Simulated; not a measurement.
# Dielectric response of SrO (110) films, part 5 of 7

How well do thin rocksalt SrO (110) films screen a perpendicular field?

Plane-wave DFT, PBE, built-in PAW (the session's first sound run).

So far. Step 27 (Response with the atoms held, 18 atoms, units 9): The induced dipole is that of a conductor 13.48 Å thick. Step 28 (Relaxing the film, 24 atoms, units 12): The gap is 1.84 eV, with the valence edge 3.17 eV and the conduction edge 1.33 eV under the upper vacuum level.

## (29) Single point on the relaxed film, 24 atoms, units 12

The next thickness, treated alike, so that differences show the interior and the faces cancel.

input.yaml

```yaml
crystal:
  lattice:
    - [3.64867099, 0.0, 0.0]
    - [0.0, 5.16, 0.0]
    - [0.0, 0.0, 38.0676904501]
  atoms:
    - { symbol: Sr, position: [0.5, 0.5, 0.2359426579] }
    - { symbol: O, position: [0.5, 0.0, 0.2388542089] }
    - { symbol: Sr, position: [0.0, 0.0, 0.2801671524] }
    - { symbol: O, position: [0.0, 0.5, 0.2781731255] }
    - { symbol: Sr, position: [0.5, 0.5, 0.3309208797] }
    - { symbol: O, position: [0.5, 0.0, 0.3322901367] }
    - { symbol: Sr, position: [0.0, 0.0, 0.3786387138] }
    - { symbol: O, position: [0.0, 0.5, 0.3777026932] }
    - { symbol: Sr, position: [0.5, 0.5, 0.4273780965] }
    - { symbol: O, position: [0.5, 0.0, 0.4280232027] }
    - { symbol: Sr, position: [0.0, 0.0, 0.475757289] }
    - { symbol: O, position: [0.0, 0.5, 0.4752413362] }
    - { symbol: Sr, position: [0.5, 0.5, 0.5242427113] }
    - { symbol: O, position: [0.5, 0.0, 0.524758663] }
    - { symbol: Sr, position: [0.0, 0.0, 0.5726219034] }
    - { symbol: O, position: [0.0, 0.5, 0.5719767989] }
    - { symbol: Sr, position: [0.5, 0.5, 0.6213612862] }
    - { symbol: O, position: [0.5, 0.0, 0.6222973055] }
    - { symbol: Sr, position: [0.0, 0.0, 0.6690791197] }
    - { symbol: O, position: [0.0, 0.5, 0.6677098645] }
    - { symbol: Sr, position: [0.5, 0.5, 0.7198328475] }
    - { symbol: O, position: [0.5, 0.0, 0.7218268746] }
    - { symbol: Sr, position: [0.0, 0.0, 0.7640573421] }
    - { symbol: O, position: [0.0, 0.5, 0.7611457904] }
kpoints:
  mp_grid: { grid: [8, 6, 1] }
hamiltonian:
  xc: pbe
scf:
  occupations: { method: fixed }
  convergence: { dr2_threshold: 1.0e-09 }
efield:
  axis: 3
  dipole_correction: true
  ramp_position: 0.97
  ramp_width: 0.06
output:
  eigenvalues: true
  write_potential: true
  write_density: true
  volumetric_format: npy
```

Started as:

```console
dft run input.yaml --threads 16 --pin off --max-ram 32768MiB --backend cpu --events-out ev --progress --plain --runs-dir out
```

Numbers of over 12 decimals in the logs are rounded to 6 here.

Output:

```text
[...]
Crystal: 24 atoms, lattice volume = 716.706 Å³
Basis set: ecut = 420 eV, 13975 PW (Γ)
Bands: 120, of which v1, the nominal top of the filled ones, is band 96 counted from 1 (95 counted from 0)
Symmetry: 4 space group operations
k-points: 20 of 48
[...]
k-point 0: bands = [... 92 lower, 3.2817, 3.2817, 3.4714, 3.4727, 5.3087, 5.3145, 6.3698, 6.5729, ... 20 higher]
  k-point 1: bands = [... 92 lower, 3.0633, 3.0655, 3.4422, 3.4432, 5.4545, 5.4590, 6.4870, 6.7371, ... 20 higher]
  k-point 2: bands = [... 92 lower, 2.9894, 2.9906, 3.3860, 3.3866, 5.7848, 5.7873, 6.8176, 7.0388, ... 20 higher]
  k-point 19: bands = [... 92 lower, 2.9480, 2.9480, 3.2434, 3.2434, 7.3593, 7.3594, 8.5154, 8.5154, ... 20 higher]
[key lines of the parts left out:]
SCF converged after 10 iterations
Free energy (F): -49372.824531 eV
Fermi energy:    3.472740 eV
Dipole field:    D = -0.000001 V/Å  (p = -0.000005 e·Å, saw-weighted, corrected)
Work function:   Φ+ = 3.1693 eV   Φ− = 3.1693 eV
```

Wall time 21 s (16 threads of Arm Neoverse V2, shared host); peak memory 6.1 GiB; 5.3 min of CPU time.

The gap is 1.84 eV, with the valence edge 3.17 eV and the conduction edge 1.33 eV under the upper vacuum level.

## (30) Atoms held, 24 atoms, units 12, field 0.05 V/Å

Changes to input.yaml since step 29:

```diff
@@ -36,3 +36,3 @@
   occupations: { method: fixed }
-  convergence: { dr2_threshold: 1.0e-09 }
+  convergence: { dr2_threshold: 1.0e-10 }
 efield:
@@ -42,4 +42,4 @@
   ramp_width: 0.06
+  amplitude: 0.05
 output:
-  eigenvalues: true
   write_potential: true
```

Output:

```text
[...]
Crystal: 24 atoms, lattice volume = 716.706 Å³
Basis set: ecut = 420 eV, 13975 PW (Γ)
Bands: 120, of which v1, the nominal top of the filled ones, is band 96 counted from 1 (95 counted from 0)
Symmetry: 4 space group operations
k-points: 20 of 48
[...]
k-point 0: bands = [... 92 lower, 3.1548, 3.3501, 3.4083, 3.5942, 5.1270, 5.4923, 6.3545, 6.4720, ... 20 higher]
  k-point 1: bands = [... 92 lower, 3.0484, 3.1783, 3.3207, 3.5648, 5.2710, 5.6389, 6.4727, 6.6366, ... 20 higher]
  k-point 2: bands = [... 92 lower, 2.8862, 3.0988, 3.2645, 3.5084, 5.6035, 5.9657, 6.7948, 7.0027, ... 20 higher]
  k-point 19: bands = [... 92 lower, 2.8270, 3.0694, 3.1136, 3.3728, 7.2074, 7.5107, 8.3464, 8.5016, ... 20 higher]
[key lines of the parts left out:]
SCF converged after 16 iterations
Free energy (F): -49372.826815 eV
Fermi energy:    3.594240 eV
Dipole field:    D = 0.023059 V/Å  (p = 0.091329 e·Å, saw-weighted, corrected)
```

The job ended after 26 s (16 threads; peak memory 6.1 GiB; 6.6 min of CPU time).

The dipole is 0.0913 e·Å, and the gap on the mesh 1.533 eV.

## (31) Single point, 24 atoms, units 12, field -0.05 V/Å

Changes to input.yaml since step 30:

```diff
@@ -42,3 +42,3 @@
   ramp_width: 0.06
-  amplitude: 0.05
+  amplitude: -0.05
 output:
```

Output:

```text
[...]
Crystal: 24 atoms, lattice volume = 716.706 Å³
Basis set: ecut = 420 eV, 13975 PW (Γ)
Bands: 120, of which v1, the nominal top of the filled ones, is band 96 counted from 1 (95 counted from 0)
Symmetry: 4 space group operations
k-points: 20 of 48
[...]
k-point 0: bands = [... 92 lower, 3.1548, 3.3501, 3.4083, 3.5942, 5.1268, 5.4925, 6.3544, 6.4713, ... 20 higher]
  k-point 1: bands = [... 92 lower, 3.0483, 3.1783, 3.3208, 3.5648, 5.2707, 5.6390, 6.4726, 6.6359, ... 20 higher]
  k-point 2: bands = [... 92 lower, 2.8862, 3.0988, 3.2645, 3.5083, 5.6033, 5.9657, 6.7947, 7.0022, ... 20 higher]
  k-point 19: bands = [... 92 lower, 2.8271, 3.0694, 3.1137, 3.3727, 7.2075, 7.5106, 8.3463, 8.5016, ... 20 higher]
[key lines of the parts left out:]
SCF converged after 16 iterations
Free energy (F): -49372.826815 eV
Fermi energy:    3.594205 eV
Dipole field:    D = -0.023060 V/Å  (p = -0.091337 e·Å, saw-weighted, corrected)
```

Run time: 26 s. Hardware: 16 threads; peak memory 6.1 GiB.

The dipole is -0.0913 e·Å, and the gap on the mesh 1.533 eV.

## (32) Response with the atoms held, 24 atoms, units 12

This step: plane-wave DFT, PBE, built-in PAW; response to a field along the normal, atoms held.

Local field over the applied field, running mean. From the potentials at -0.05 and 0.05 V/Å; running mean over 1.824 Å, taken twice. Table of local field over applied field by z:

```csv
z (Å),local field over applied field
5.0,0.982
7.5,0.610
10.0,0.183
12.5,0.271
15.0,0.269
17.5,0.258
20.0,0.262
22.5,0.272
25.0,0.252
27.5,0.226
30.0,0.431
32.5,0.959
```

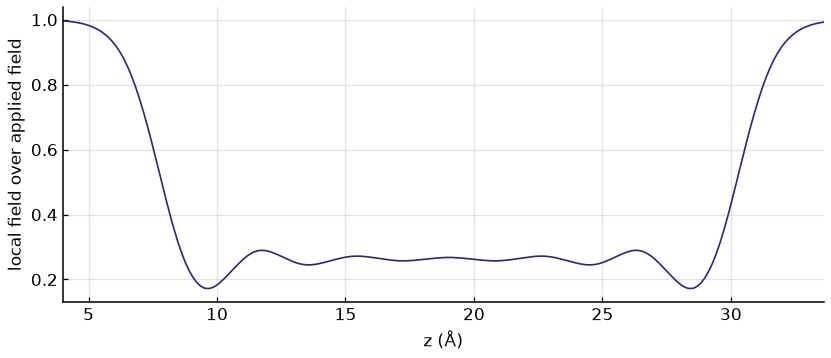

Local field over applied field against z.

The induced dipole is that of a conductor 17.56 Å thick.

## (33) Relaxing in the field, 24 atoms, units 12, field 0.05 V/Å

This step: plane-wave DFT, PBE, built-in PAW.

The same pair of relaxations in the field for this thickness.

Changes to input.yaml since step 31:

```diff
@@ -42,3 +42,6 @@
   ramp_width: 0.06
-  amplitude: -0.05
+  amplitude: 0.05
+relax:
+  f_tol: 0.0006
+  max_steps: 70
 output:
```

Output:

```text
[...]
Crystal: 24 atoms, lattice volume = 716.706 Å³
Basis set: ecut = 420 eV, 13975 PW (Γ), exchange–correlation on 50×72×512 points (8 copies of the dense FFT grid, shifted against one another)
Bands: 120, of which v1, the nominal top of the filled ones, is band 96 counted from 1 (95 counted from 0)
Symmetry: 4 space group operations
k-points: 20 of 48
[...]
- { symbol: O, position: [0, 0.5, 0.571924] }
    - { symbol: Sr, position: [0.5, 0.5, 0.621385] }
    - { symbol: O, position: [0.5, 0.0, 0.622260] }
    - { symbol: Sr, position: [0, 0.0, 0.669127] }
    - { symbol: O, position: [-1.2334185533891071e-19, 0.5, 0.667639] }
    - { symbol: Sr, position: [0.5, 0.5, 0.719841] }
    - { symbol: O, position: [0.5, 0.0, 0.721810] }
    - { symbol: Sr, position: [0, 0.0, 0.764109] }
    - { symbol: O, position: [-1.3592220090254288e-19, 0.5, 0.761068] }
[key lines of the parts left out:]
SCF converged after 7 iterations
Free energy (F): -49372.826700 eV
Fermi energy:    3.494516 eV
Dipole field:    D = 0.029112 V/Å  (p = 0.115307 e·Å, saw-weighted, corrected)
```

The job ended after 66 s (16 threads; peak memory 6 GiB).

The relaxation took 5 steps and lowered the energy by 6.0e-4 eV; the largest force on the free atoms ends at 5.9e-4 eV/Å.

The dipole is 0.115 e·Å, and the gap on the mesh 1.744 eV.

## (34) Field on, atoms free, 24 atoms, units 12, field -0.05 V/Å

The opposite sign, again from the field-free geometry; the difference of the two cancels what relaxes without a field.

Changes to input.yaml since step 33:

```diff
@@ -42,3 +42,3 @@
   ramp_width: 0.06
-  amplitude: 0.05
+  amplitude: -0.05
 relax:
```

Output:

```text
[...]
Crystal: 24 atoms, lattice volume = 716.706 Å³
Basis set: ecut = 420 eV, 13975 PW (Γ), exchange–correlation on 50×72×512 points (8 copies of the dense FFT grid, shifted against one another)
Bands: 120, of which v1, the nominal top of the filled ones, is band 96 counted from 1 (95 counted from 0)
Symmetry: 4 space group operations
k-points: 20 of 48
[...]
- { symbol: O, position: [0, 0.5, 0.572020] }
    - { symbol: Sr, position: [0.5, 0.5, 0.621322] }
    - { symbol: O, position: [0.5, 0.0, 0.622321] }
    - { symbol: Sr, position: [-1.159302275628864e-19, 0.0, 0.669012] }
    - { symbol: O, position: [0, 0.5, 0.667759] }
    - { symbol: Sr, position: [0.5, 0.5, 0.719806] }
    - { symbol: O, position: [0.5, 0.0, 0.721826] }
    - { symbol: Sr, position: [-1.2160015207567226e-19, 0.0, 0.763987] }
    - { symbol: O, position: [0, 0.5, 0.761202] }
[key lines of the parts left out:]
SCF converged after 7 iterations
Free energy (F): -49372.826700 eV
Fermi energy:    3.494515 eV
Dipole field:    D = -0.029112 V/Å  (p = -0.115307 e·Å, saw-weighted, corrected)
```

Run time: 66 s. Hardware: 16 threads; peak memory 6 GiB; 17 min of CPU time.

The relaxation took 5 steps and lowered the energy by 6.0e-4 eV; the largest force on the free atoms ends at 5.9e-4 eV/Å.

The dipole is -0.115 e·Å, and the gap on the mesh 1.744 eV.

## (35) Response with the atoms relaxed, 24 atoms, units 12

This step: plane-wave DFT, PBE, built-in PAW; response to a field along the normal, atoms relaxed.

The local field over applied field oscillates, so the rows of the table below give means over windows of 4.09 Å about each position, cut where the curve ends. Its maxima inside the range that stand out by 2 % of the span (Å: value): 10.9: 0.266, 14.6: 0.147, 19.0: 0.0683, 23.5: 0.147, 27.2: 0.266. Its minima: 9.1: -0.188, 12.6: -0.0981, 16.4: -0.00554, 21.7: -0.00554, 25.4: -0.0981, 29.0: -0.188.

Local field over the applied field, running mean. From the potentials at -0.05 and 0.05 V/Å; running mean over 1.824 Å, taken twice. The local field over applied field by z; means over each step:

```csv
z (Å),local field over applied field
6.06,0.844
10.15,0.0581
14.24,0.0340
18.33,0.0478
22.42,0.0597
26.51,0.0600
30.60,0.482
```

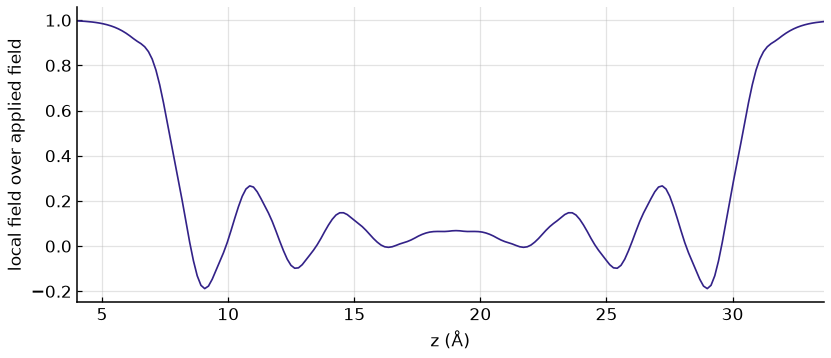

Local field over applied field against z.

The induced dipole is that of a conductor 22.16 Å thick.

## (36) Relaxation, 32 atoms, units 16

This step: plane-wave DFT, PBE, built-in PAW.

System of this step: SrO (110), 16 units. The cell holds 32 atoms: 16 Sr and 16 O. Cell: a = 3.649 Å, b = 5.160 Å, c = 45.365 Å, α = 90.0°, β = 90.0°, γ = 90.0°. It derives from SrO (rocksalt SrO). Vacuum lies along c.

The next thickness, treated alike, so that differences show the interior and the faces cancel.

input.yaml

```yaml
crystal:
  lattice:
    - [3.64867099, 0.0, 0.0]
    - [0.0, 5.16, 0.0]
    - [0.0, 0.0, 45.3650324319]
  atoms:
    - { symbol: Sr, position: [0.5, 0.5, 0.1983906881] }
    - { symbol: O, position: [0.5, 0.0, 0.1983906881] }
    - { symbol: Sr, position: [0.0, 0.0, 0.238605263] }
    - { symbol: O, position: [0.0, 0.5, 0.238605263] }
    - { symbol: Sr, position: [0.5, 0.5, 0.2788198379] }
    - { symbol: O, position: [0.5, 0.0, 0.2788198379] }
    - { symbol: Sr, position: [0.0, 0.0, 0.3190344129] }
    - { symbol: O, position: [0.0, 0.5, 0.3190344129] }
    - { symbol: Sr, position: [0.5, 0.5, 0.3592489878] }
    - { symbol: O, position: [0.5, 0.0, 0.3592489878] }
    - { symbol: Sr, position: [0.0, 0.0, 0.3994635627] }
    - { symbol: O, position: [0.0, 0.5, 0.3994635627] }
    - { symbol: Sr, position: [0.5, 0.5, 0.4396781376] }
    - { symbol: O, position: [0.5, 0.0, 0.4396781376] }
    - { symbol: Sr, position: [0.0, 0.0, 0.4798927125] }
    - { symbol: O, position: [0.0, 0.5, 0.4798927125] }
    - { symbol: Sr, position: [0.5, 0.5, 0.5201072875] }
    - { symbol: O, position: [0.5, 0.0, 0.5201072875] }
    - { symbol: Sr, position: [0.0, 0.0, 0.5603218624] }
    - { symbol: O, position: [0.0, 0.5, 0.5603218624] }
    - { symbol: Sr, position: [0.5, 0.5, 0.6005364373] }
    - { symbol: O, position: [0.5, 0.0, 0.6005364373] }
    - { symbol: Sr, position: [0.0, 0.0, 0.6407510122] }
    - { symbol: O, position: [0.0, 0.5, 0.6407510122] }
    - { symbol: Sr, position: [0.5, 0.5, 0.6809655871] }
    - { symbol: O, position: [0.5, 0.0, 0.6809655871] }
    - { symbol: Sr, position: [0.0, 0.0, 0.7211801621] }
    - { symbol: O, position: [0.0, 0.5, 0.7211801621] }
    - { symbol: Sr, position: [0.5, 0.5, 0.761394737] }
    - { symbol: O, position: [0.5, 0.0, 0.761394737] }
    - { symbol: Sr, position: [0.0, 0.0, 0.8016093119] }
    - { symbol: O, position: [0.0, 0.5, 0.8016093119] }
kpoints:
  mp_grid: { grid: [8, 6, 1] }
hamiltonian:
  xc: pbe
scf:
  occupations: { method: fixed }
  convergence: { dr2_threshold: 1.0e-09 }
efield:
  axis: 3
  dipole_correction: true
  ramp_position: 0.97
  ramp_width: 0.06
relax:
  f_tol: 0.003
  max_steps: 100
output:
  write_potential: true
  write_density: true
  volumetric_format: npy
```

Output:

```text
[...]
Crystal: 32 atoms, lattice volume = 854.094 Å³
Basis set: ecut = 420 eV, 16683 PW (Γ), exchange–correlation on 50×72×640 points (8 copies of the dense FFT grid, shifted against one another)
Bands: 160, of which v1, the nominal top of the filled ones, is band 128 counted from 1 (127 counted from 0)
Symmetry: 4 space group operations
k-points: 20 of 48
[...]
- { symbol: Sr, position: [0.5, 0.5, 0.683170] }
    - { symbol: O, position: [0.5, 0.0, 0.683906] }
    - { symbol: Sr, position: [0.0, 0.0, 0.723204] }
    - { symbol: O, position: [0.0, 0.5, 0.722083] }
    - { symbol: Sr, position: [0.5, 0.5, 0.765801] }
    - { symbol: O, position: [0.5, 0.0, 0.767458] }
    - { symbol: Sr, position: [0.0, 0.0, 0.802905] }
    - { symbol: O, position: [0.0, 0.5, 0.800473] }
[key lines of the parts left out:]
SCF converged after 8 iterations
Free energy (F): -65831.330765 eV
Fermi energy:    4.266007 eV
Dipole field:    D = 0.000000 V/Å  (p = 0.000000 e·Å, saw-weighted, corrected)
Work function:   Φ+ = 3.1701 eV   Φ− = 3.1701 eV
```

It took 2.3 min on 16 threads; peak memory 9.5 GiB.

Running mean over 1.824 Å of the planar mean; the ramp of the sawtooth is left out. The electron's electrostatic potential energy less the highest filled level by z:

```csv
z (Å),electron's electrostatic potential energy less the highest filled level (eV)
4,3.17
6,3.14
8,-1.07
10,-7.33
12,-5.57
14,-6.21
16,-6.13
18,-6.14
20,-6.15
22,-6.13
24,-6.11
26,-6.06
28,-6.09
30,-5.86
32,-6.35
34,-5.25
36,-6.84
38,2.43
40,3.16
```

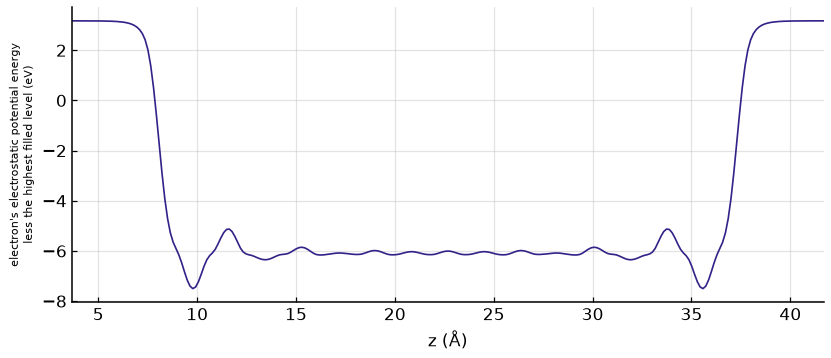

Electron's electrostatic potential energy less the highest filled level, plotted against z.

The relaxation took 6 steps and lowered the energy by 0.43 eV; the largest force on the free atoms ends at 6.7e-4 eV/Å.

The gap is 1.84 eV, with the valence edge 3.17 eV and the conduction edge 1.33 eV under the upper vacuum level.

## (37) The series together

Times are for 16 threads of Arm Neoverse V2, shared host. Results by setting:

```csv
no.,units,gap by band count (eV),"ionisation energy, upper face (eV)","electron affinity, upper face (eV)",time,memory (GiB)
1,5,1.573,3.045,1.472,17 s,2.0
2,6,1.820,3.163,1.343,21 s,2.5
3,8,1.827,3.164,1.337,36 s,3.5
4,9,1.816,3.162,1.346,49 s,4.2
5,12,1.836,3.169,1.333,78 s,6.1
6,16,1.838,3.170,1.332,2.3 min,9.5
```

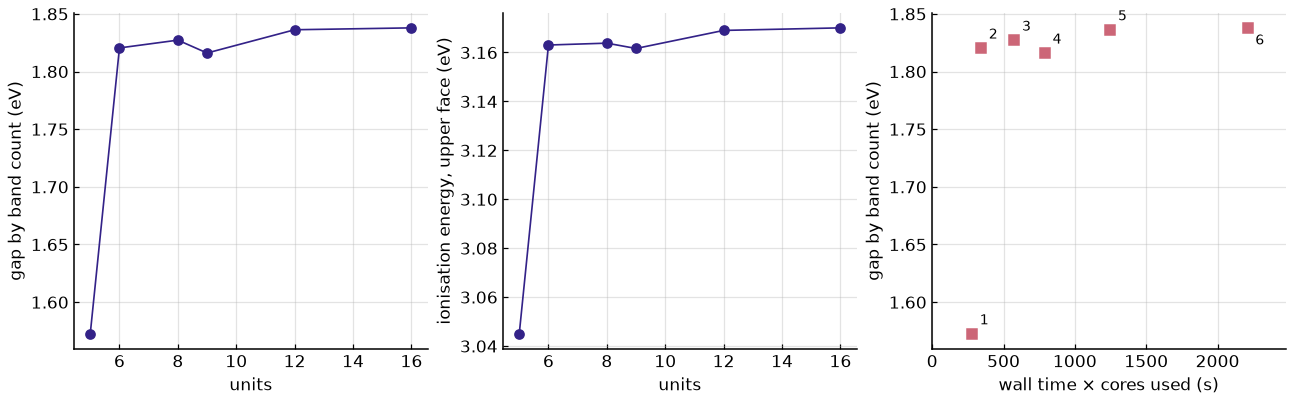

The series as plots; the last panel sets the first result against cost, with the runs numbered as in the table.

The valence density, planar mean (5) oscillates, so the rows of the table below give means over windows of 5 Å about each position, cut where the curve ends. Its maxima inside the range that stand out by 2 % of the span (Å: e/Å³): 9.1: 0.716, 10.7: 0.722, 12.6: 0.715, 14.6: 0.722, 16.2: 0.716. Its minima: 10.0: 0.311, 11.7: 0.187, 13.6: 0.187, 15.3: 0.311.

The runs together. Valence density, planar mean against z; means over each step:

```csv
z (Å),5 (e/Å³),6 (e/Å³),8 (e/Å³),9 (e/Å³),12 (e/Å³),16 (e/Å³)
0,0,0,0,0,0,0
5,9.1e-4,9.3e-4,9.9e-4,0.00102,0.00110,0.00124
10,0.403,0.396,0.401,0.404,0.407,0.412
15,0.444,0.473,0.464,0.459,0.459,0.456
20,0.00208,0.150,0.483,0.479,0.483,0.482
25,0,3.3e-6,0.0201,0.350,0.426,0.423
```

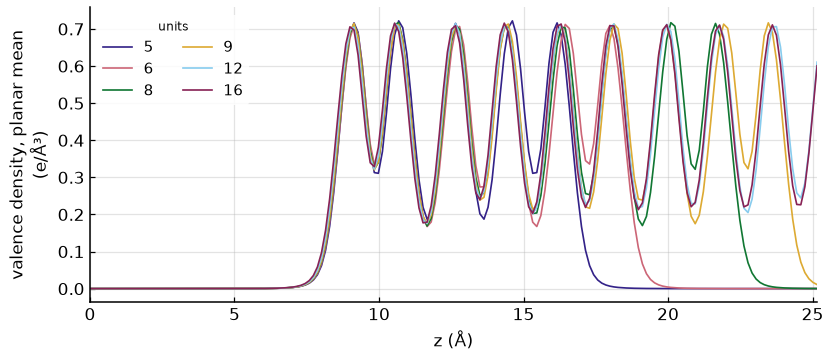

Valence density, planar mean against z.

(Continued in part 6 of 7.)

[Logs are printed without paths, hosts, clocks, repeated set-up lines and the standing remarks that a program may print on its own settings, such as how far it seeks lower states.]

[Hosts, paths, dates, database ids (printed as entryN), source tags and the programs' standing remarks are cut or masked in the printed files.]

[Maps of the electrostatic potential energy from the program leave out the sawtooth potential of an applied field or a dipole correction, so their vacuum need not be flat; planar profiles and work functions include it.]
